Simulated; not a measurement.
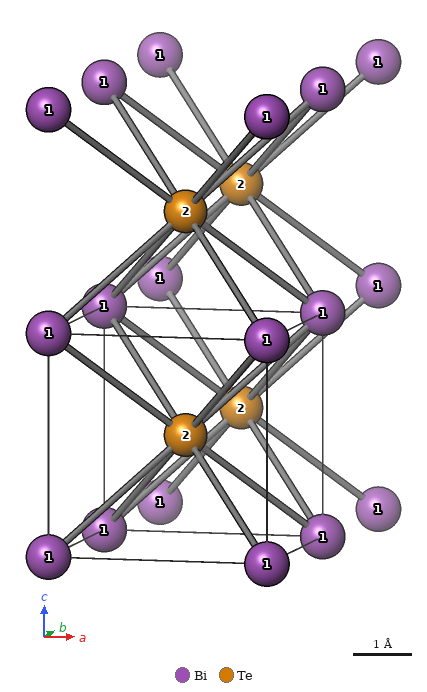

Reference structure: a crystal of BiTe (built on the CsCl type). Style: ball-and-stick. Shown: the cell of the calculation, repeated 1 × 2 × 2 with one cell outlined, slightly off an axis.

Computed with DFT r2SCAN, scalar-relativistic, plane waves, PAW. Set-up: plane-wave cutoff 500 eV; k-point mesh 10 × 10 × 10; occupations gaussian; smearing width 0.05 eV; no spin polarisation.

Now this is done to it. The cell is strained by −1.0 % along a and none across it (volume −1.0 %), the atoms keeping their fractional coordinates. No relaxation follows.

Predict the response.

Some distances before and after: Bi–Te 3.381 → 3.370 Å. The space group (tolerance 0.01 Å) goes from Pm-3m (No. 221) to P4/mmm (No. 123). It costs 1.1 meV per atom. The pressure goes from 0.0 to 0.6 GPa. The principal stresses (compression positive) are 1.2 GPa along a and 0.3 GPa across it. All forces vanish by symmetry.

Of two timed runs behind this (r2SCAN single point; inputs of 2 atoms), the shorter took 3.9 s of wall time and the longer 8 s, on 2 threads of Arm Neoverse V2. The hosts were shared with other jobs. The program was a development build.
